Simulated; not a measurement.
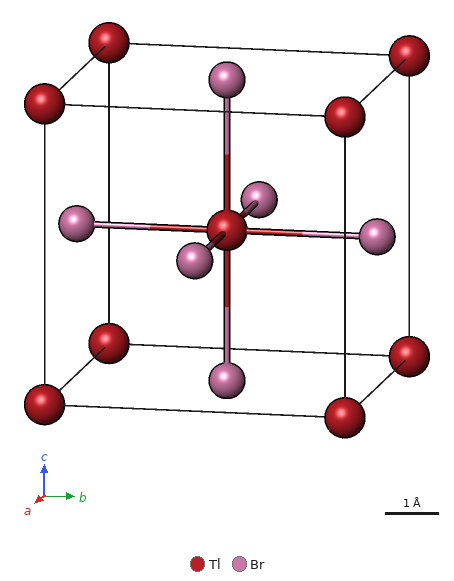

Phonons of a crystal of Tl2Br3 (a generated structure), space group Pm-3m (No. 221), at the zone centre. Style: ball-and-stick. Shown: the cell of the calculation, slightly off an axis.

These are results of DFT PBE, scalar-relativistic, plane waves, PAW, not measurements.

Input file:
```yaml
crystal:
  lattice:
    - [5.8111326551, 0.0, 0.0]
    - [0.0, 5.8111326551, 0.0]
    - [0.0, 0.0, 5.8111326551]
  atoms:
    - { symbol: Tl, position: [0.5, 0.5, 0.5] }
    - { symbol: Tl, position: [0.0, 0.0, 0.0] }
    - { symbol: Br, position: [0.0, 0.5, 0.5] }
    - { symbol: Br, position: [0.5, 0.0, 0.5] }
    - { symbol: Br, position: [0.5, 0.5, 0.0] }
basis:
  ecutwfc: 420
kpoints:
  mp_grid: { grid: [8, 8, 8] }
hamiltonian:
  xc: pbe
scf:
  occupations: { method: fermi_dirac, width: 0.15 }
output:
  eigenvalues: true
phonons:
  method: dfpt
  eigenvectors: true
```

Launched with:
```bash
dft run input.yaml --threads 1 --pin off --max-ram 3072MiB --backend cpu --events-out ev --progress --plain --runs-dir out
```

The frequencies depend somewhat on the k-mesh and the smearing.

Q: Which optical modes does it have, at what frequencies, and is it stable there?

A: The calculation's cell holds 5 atoms, so there are 12 optical modes, in 4 levels. The optical modes span 3T₁u + T₂u. One level is unstable (imaginary frequency).

```tsv
level	symmetry	frequency (cm⁻¹)	activity
1	T₁u	38i	infrared-active
2	T₂u	4	silent
3	T₁u	38	infrared-active
4	T₁u	130	infrared-active
```

In this calculation the crystal has no gap, so free carriers would screen its infrared response.

The modes drawn as arrows (one member of each degenerate set):

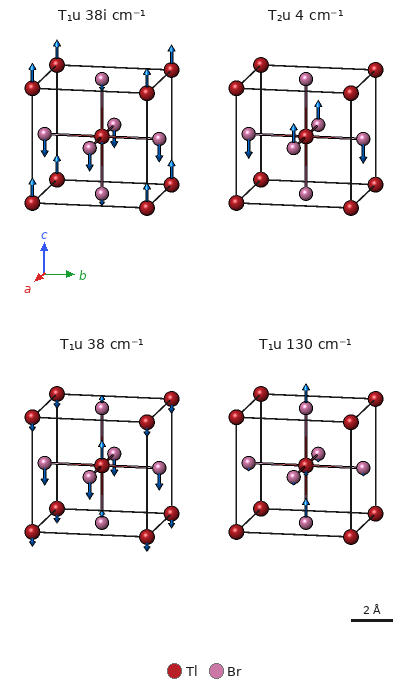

Limits of the set-up: an odd number of electrons was run without spin polarisation, which fails if the electron would localise.

The PBE phonon run behind this needed 6.2 min of wall time on one thread of Arm Neoverse V1, with a peak memory of 2 GiB. The host was shared with other jobs. The program was a development build.
